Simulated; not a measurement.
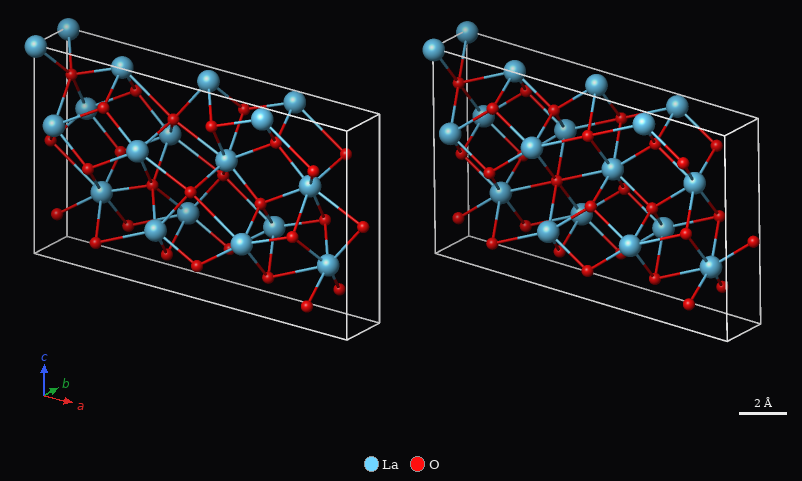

Two geometries of solid La$_{2}$O$_{3}$ (built on the B-type host type), drawn at one scale. One is the start of a relaxation, the other its converged end. The picture is a ball-and-stick view of the conventional cell (2 times the calculation's cell) (origin shifted), seen slightly off an axis. Lengths and directions refer to the drawn axes.

All numbers below come from DFT, PBEsol, plane waves, PAW. Settings: plane-wave cutoff 420 eV; k-point mesh 6 × 6 × 4; occupations fermi dirac; smearing width 0.02 eV; no spin polarisation; cell and atoms relaxed; force threshold 0.005 eV/Å.

**Which of the two is the end point?**

The right one is the relaxed one. The largest moves relative to the cell, 0.70 Å, are those of O atoms. Largest moves by element: O 0.70 Å, La 0.28 Å. The volume changes by −6.0 %, with a 14.772 → 13.853 Å (−6.2 %), b 3.804 → 3.905 Å (+2.7 %), c 9.225 → 9.067 Å (−1.7 %), β 100.4° → 102.5°. Near-neighbour distances that change, for instance: La–O 3.704 → 2.702 Å, La–O 3.177 → 2.420 Å, La–O 2.952 → 3.620 Å, La–O 2.405 → 2.702 Å. New near contacts form: La–O (3.70 → 2.70 Å). Among the angles between lasting bonds that change: La–O–La 157.8° → 180.0°, La–O–La 90.4° → 106.2°, La–O–La 91.1° → 106.2°. The space group (tolerance 0.01 Å) goes from C2/m (No. 12) to P-3m1 (No. 164). Over 9 accepted moves (12 points after the start) the energy falls by 0.340 eV per cell of the calculation. Largest force component: 0.057 eV/Å at the start, 0.002 eV/Å at the end. Pressure: −4.57 GPa at the start and −0.01 GPa at the end. The line search rejected the trial step at point 1 of the run, counted from 0. At 2 points the geometry stayed and the basis and grid were re-selected for the new cell (energy shift of 19.0 meV per cell of the calculation at most each time). Cost: 6.4 min on 1 × NVIDIA H100 80GB HBM3 with 2 threads of AMD EPYC 7R13 Processor (Zen 3) (shared host), peak memory 1.4 GiB.
